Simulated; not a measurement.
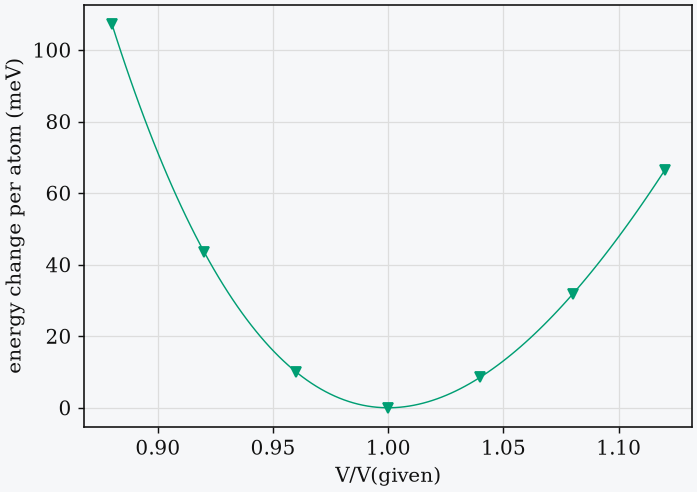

The picture above shows the energy change per atom against V/V(given) for Cu, space group P6/mmm (No. 191).

Starting cell:
```cif
data_structure
_symmetry_space_group_name_H-M 'P 1'
_symmetry_Int_Tables_number 1
_cell_length_a 4.0497
_cell_length_b 4.0497
_cell_length_c 2.4324
_cell_angle_alpha 90.000
_cell_angle_beta 90.000
_cell_angle_gamma 120.000
_cell_volume 34.55
loop_
_atom_site_label
_atom_site_type_symbol
_atom_site_fract_x
_atom_site_fract_y
_atom_site_fract_z
_atom_site_occupancy
Cu1 Cu 0.00000 0.00000 0.00000 1
Cu2 Cu 0.33333 0.66667 0.50000 1
Cu3 Cu 0.66667 0.33333 0.50000 1
```

How it was computed, with an electronic-structure code: plane-wave DFT, scalar-relativistic PAW made under PBE with cores redone for the functional, no dispersion; the given relaxed cell is scaled uniformly, energy at zero smearing counts from the unscaled cell, pressure at the given Fermi-Dirac smearing is positive in compression. Level: PBEsol, no spin polarisation.

- wave cutoff: 420 eV
- smearing width: 0.1 eV
- k mesh: 10×10×14

V(given) is 11.52 Å³/atom.

From this curve and the settings, what does the calculation give for the pressure at the same points?

The pressure falls from 28.32 GPa at V/V(given) 0.88 to −13.70 GPa at 1.12, and changes sign near 1.00.

```csv
V/V(given),pressure (GPa)
0.88,28.32
0.92,16.54
0.96,7.29
1.00,0.01
1.04,-5.71
1.08,-10.20
1.12,-13.70
```

Run times: 7 timed runs behind this (PBEsol equation of state; inputs of 3 atoms) took 1.5 to 2.2 s of wall time each (median 1.9 s), on 2 threads (processor not recorded). The program was a development build.
